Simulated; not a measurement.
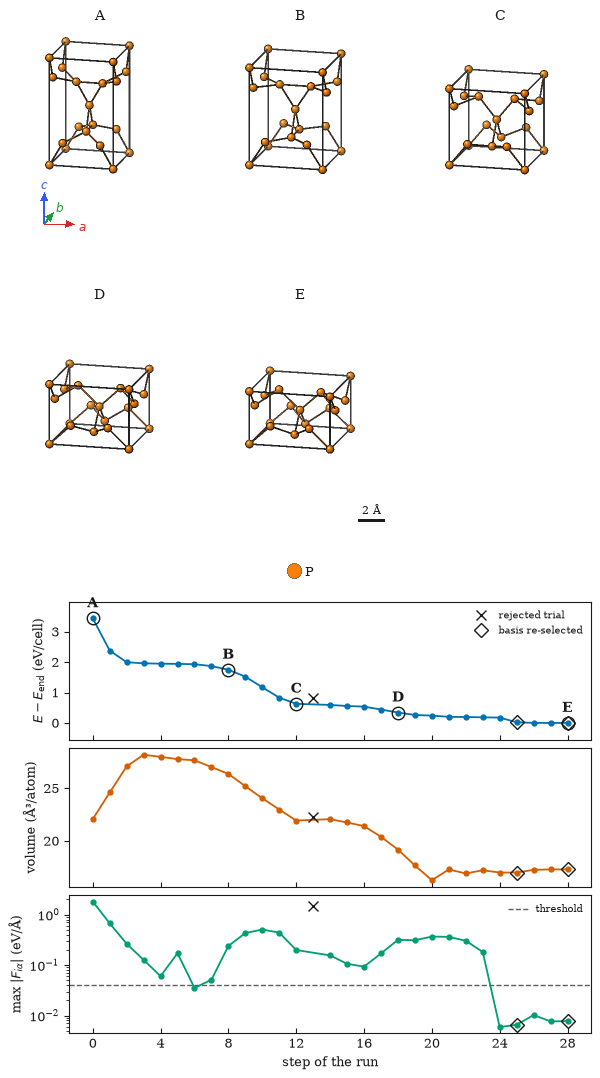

Frames of a relaxation of solid P (a generated structure, set up in I-4m2) (coarse preliminary run), marked on the history of the run. Style: ball-and-stick. Shown: the conventional cell (2 times the calculation's cell), slightly off an axis. Lengths and directions refer to the drawn axes.

All numbers below come from DFT PBE, scalar-relativistic, plane waves, PAW. (plane-wave cutoff 420 eV; k-point mesh 6 × 6 × 6; occupations gaussian; smearing width 0.1 eV; no spin polarisation; cell and atoms relaxed; force threshold 0.04 eV/Å; at most 70 steps)

### Describe the path.

The largest moves relative to the cell, 0.72 Å, are those of P atoms. The drawn cell changes as follows: a = b 5.077 → 6.414 Å (+26.3 %), c 8.560 → 4.204 Å (−50.9 %); the volume changes by −21.6 %. Near-neighbour distances that change, for instance: P–P 5.144 → 2.617 Å, P–P 2.092 → 3.329 Å, P–P 2.208 → 2.383 Å, P–P 2.096 → 2.261 Å. Near contacts open: P–P (2.09 → 3.33 Å). Among the angles between lasting bonds that change: P–P–P 59.9° → 94.8°, P–P–P 126.2° → 101.8°, P–P–P 138.7° → 117.3°. The space group stays I-4m2 (No. 119). Over 25 accepted moves (28 points after the start) the energy falls by 3.438 eV per cell of the calculation. Largest force component: 1.8 eV/Å at the start, 0.0077 eV/Å at the end. The pressure goes from 17.11 to 0.06 GPa. The line search rejected the trial step at point 13 of the run, counted from 0. At 2 points the geometry stayed and the basis and grid were re-selected for the new cell (energy shift of 0.155 eV per cell of the calculation at most each time). Energy changes below include the shifts from bases selected anew. From step 0 to 8: P atoms move most (0.26 Å), volume +19.5 %, energy −1.690 eV per cell of the calculation. From step 8 to 12: P atoms move most (0.30 Å), volume −16.8 %, energy −1.119 eV per cell of the calculation. From step 12 to 18: P atoms move most (0.27 Å), volume −12.6 %, energy −0.287 eV per cell of the calculation. From step 18 to 28: P atoms move most (0.14 Å), volume −9.8 %, energy −0.341 eV per cell of the calculation.

The PBE cell relaxation behind this (5 atoms in its input) took 5.5 min of wall time on one thread of Intel Xeon at 2.5 GHz (Skylake/Cascade Lake), with a peak memory of 0.38 GiB. Launch command: `dft run input.yaml --threads 1 --pin off --max-ram 2560MiB --backend cpu --events-out ev --progress --plain --runs-dir out`. The host was shared, so the time is rough. The program was a development build.
